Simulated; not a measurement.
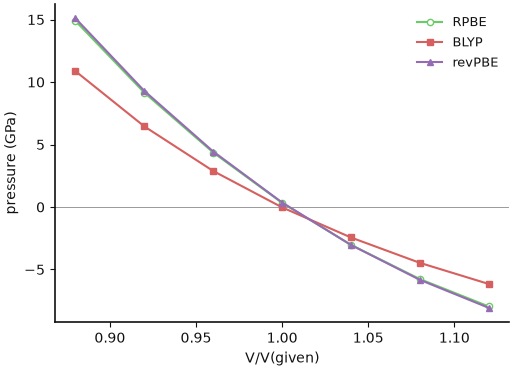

Pressure against V/V(given), with one curve for each functional, for P (space group Fm-3m).

Settings that differ: RPBE: k mesh 16×16×16; BLYP: k mesh 15×15×15; revPBE: k mesh 16×16×16; V(given) differs: RPBE 14.77 Å³/atom, BLYP 16.77 Å³/atom, revPBE 14.71 Å³/atom.

The fitted equilibrium volumes, smallest first, are revPBE 14.77, RPBE 14.83, BLYP 16.75 Å³/atom. The fitted bulk moduli, smallest first, are BLYP 66.9, RPBE 90.9, revPBE 92.0 GPa. For RPBE, the pressure falls from 14.89 GPa at V/V(given) 0.88 to −7.96 GPa at 1.12, and changes sign near 1.00. For BLYP, the pressure falls from 10.87 GPa at V/V(given) 0.88 to −6.16 GPa at 1.12, and changes sign near 1.00. For revPBE, the pressure falls from 15.10 GPa at V/V(given) 0.88 to −8.07 GPa at 1.12, and changes sign near 1.00.

Calculation: plane-wave DFT, scalar-relativistic PAW made under PBE with cores redone for the functional, no dispersion; the given relaxed cell is scaled uniformly, energy at zero smearing counts from the unscaled cell, pressure at the given Fermi-Dirac smearing is positive in compression. All runs: no spin polarisation.

- wave cutoff: 420 eV
- smearing width: 0.1 eV

Time and hardware: 21 timed runs behind this needed 0.3 to 1.4 s of wall time each (median 0.74 s), on 2 threads of AMD EPYC 9R45 (Zen 5) or Intel Xeon Platinum 8488C (Sapphire Rapids), where recorded. Some hosts were shared, so the times are rough. The program was a development build.
